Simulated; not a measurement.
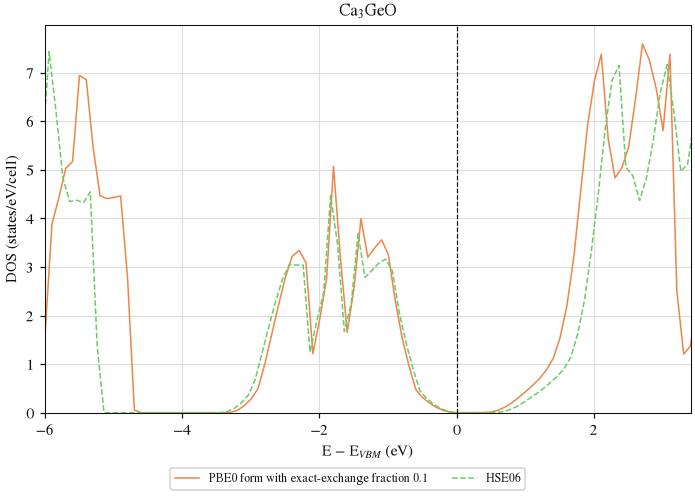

Total densities of states of Ca3GeO, space group Pm-3m (No. 221), 5 atoms in the cell, antiperovskite type, by two methods on the same cell. Each is counted from its own valence-band top.

How do the methods compare?

PBE0 form with exact-exchange fraction 0.1 gives a gap of 0.41 eV and HSE06 gives a gap of 0.53 eV.

Settings. PBE0 form with exact-exchange fraction 0.1: DFT PBE0 form with exact-exchange fraction 0.1, scalar-relativistic, plane waves, PAW, no spin polarisation, 4×4×4 k mesh, 420 eV cutoff, Gaussian smearing of 0.05 eV. HSE06: DFT HSE06, scalar-relativistic, plane waves, PAW, no spin polarisation, 4×4×4 k mesh, 420 eV cutoff, Gaussian smearing of 0.05 eV.

Time and hardware: of two timed runs behind this (inputs of 5 atoms), the shorter took 18 s of wall time and the longer 19 s, on 4 threads of Arm Neoverse V1. The hosts were shared with other jobs. The program was a development build.
